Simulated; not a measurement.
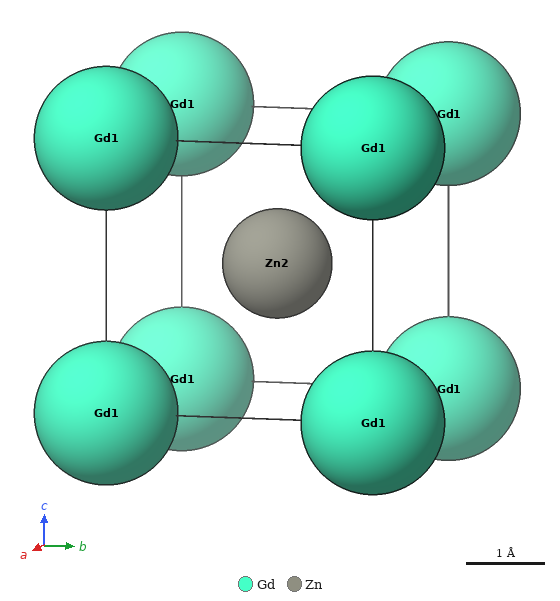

The starting point is a crystal of GdZn (built on the CsCl type). A spheres-only model of the cell of the calculation, seen slightly off an axis.

All numbers below come from DFT r2SCAN, scalar-relativistic, plane waves, PAW. Settings: plane-wave cutoff 500 eV; k-point mesh 10 × 10 × 10; occupations gaussian; smearing width 0.05 eV; collinear spin.

Now this is done to it. The cell is strained by +2.0 % along b and none across it (volume +2.0 %), the atoms keeping their fractional coordinates. No relaxation follows.

Predict the response.

Answer. Energy change: +2.6 meV per atom. The pressure goes from 0.0 to −1.2 GPa. The principal stresses (compression positive) are −1.8 GPa along b and −0.9 GPa across it. All forces vanish by symmetry. The absolute magnetisation per cell goes from 7.76 to 7.75 μB (net moment 7.74 and 7.74 μB). Near-neighbour distances before and after: Gd–Zn 3.104 → 3.124 Å. The space group (tolerance 0.01 Å) goes from Pm-3m (No. 221) to P4/mmm (No. 123).

The changed structure in the same view:

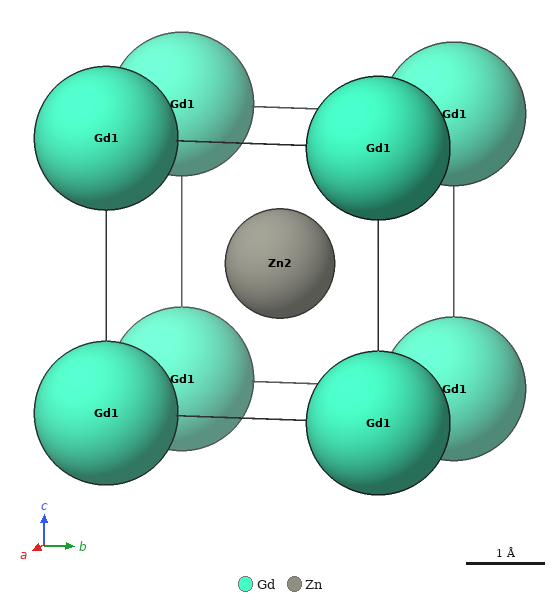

Timing: of two timed runs behind this (r2SCAN single point; inputs of 2 atoms), the shorter took 20 s of wall time and the longer 46 s, on 2 threads of Arm Neoverse V2. Launch command: `dft run input.yaml --threads 2 --pin off --max-ram 2662MiB --backend cpu --events-out ev --progress --plain --runs-dir out`. The hosts were shared, so the times are rough. The program was a development build.
